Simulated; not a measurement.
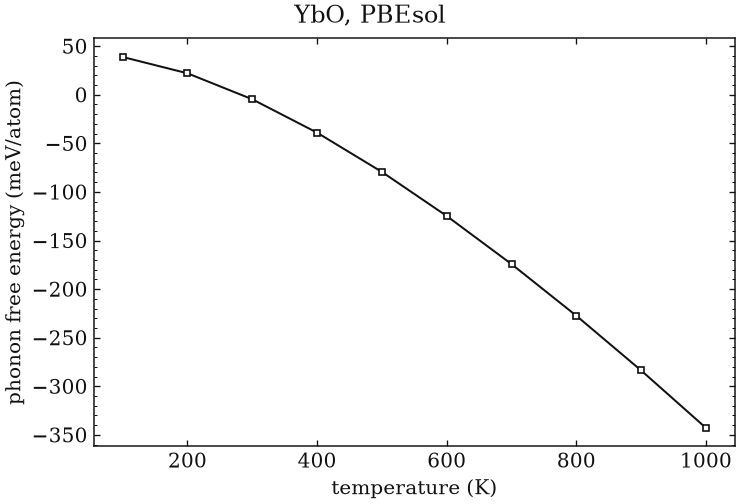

The picture above shows the phonon free energy against temperature for YbO, space group F-43m (No. 216) (cell built by us, not taken from a database).

Starting cell:
```yaml
crystal:
  lattice:
    - [0.00000, 2.56913, 2.56913]
    - [2.56913, 0.00000, 2.56913]
    - [2.56913, 2.56913, 0.00000]
  atoms:
    - { symbol: Yb, position: [0.00000, 0.00000, 0.00000] }
    - { symbol: O, position: [0.25000, 0.25000, 0.25000] }
```

Computed with an electronic-structure code: plane-wave density functional theory, PAW datasets, Gaussian smearing 0.05 eV: harmonic lattice thermodynamics at fixed volume from displacements in the supercell given; kB is Boltzmann's constant. Level: PBEsol, no spin polarisation.

PAW set soft_2; wave cutoff 420 eV; k mesh of unit cell 12×12×12; supercell (3, 3, 3).

From this curve and the settings, what does the calculation give for the phonon entropy and phonon heat capacity at the same points?

The phonon entropy rises from 1.267 kB/atom at temperature 100 K to 7.017 kB/atom at 1000 K. The phonon heat capacity rises from 1.477 kB/atom at temperature 100 K to 2.962 kB/atom at 1000 K.

```json
{"temperature (K)": "100", "phonon entropy (kB/atom)": "1.267", "phonon heat capacity (kB/atom)": "1.477"}
{"temperature (K)": "200", "phonon entropy (kB/atom)": "2.578", "phonon heat capacity (kB/atom)": "2.296"}
{"temperature (K)": "300", "phonon entropy (kB/atom)": "3.583", "phonon heat capacity (kB/atom)": "2.633"}
{"temperature (K)": "400", "phonon entropy (kB/atom)": "4.363", "phonon heat capacity (kB/atom)": "2.781"}
{"temperature (K)": "500", "phonon entropy (kB/atom)": "4.993", "phonon heat capacity (kB/atom)": "2.856"}
{"temperature (K)": "600", "phonon entropy (kB/atom)": "5.517", "phonon heat capacity (kB/atom)": "2.898"}
{"temperature (K)": "700", "phonon entropy (kB/atom)": "5.966", "phonon heat capacity (kB/atom)": "2.924"}
{"temperature (K)": "800", "phonon entropy (kB/atom)": "6.358", "phonon heat capacity (kB/atom)": "2.942"}
{"temperature (K)": "900", "phonon entropy (kB/atom)": "6.705", "phonon heat capacity (kB/atom)": "2.954"}
{"temperature (K)": "1000", "phonon entropy (kB/atom)": "7.017", "phonon heat capacity (kB/atom)": "2.962"}
```

The PBEsol phonon run behind this took 36 min on 4 threads of Arm Neoverse V2, with a peak memory of 7.1 GiB. Command: `dft run input.yaml --threads 4 --pin off --max-ram 8192MiB --backend cpu --events-out ev --progress --plain --runs-dir out`. The host was shared, so the time is rough. The program was a development build.
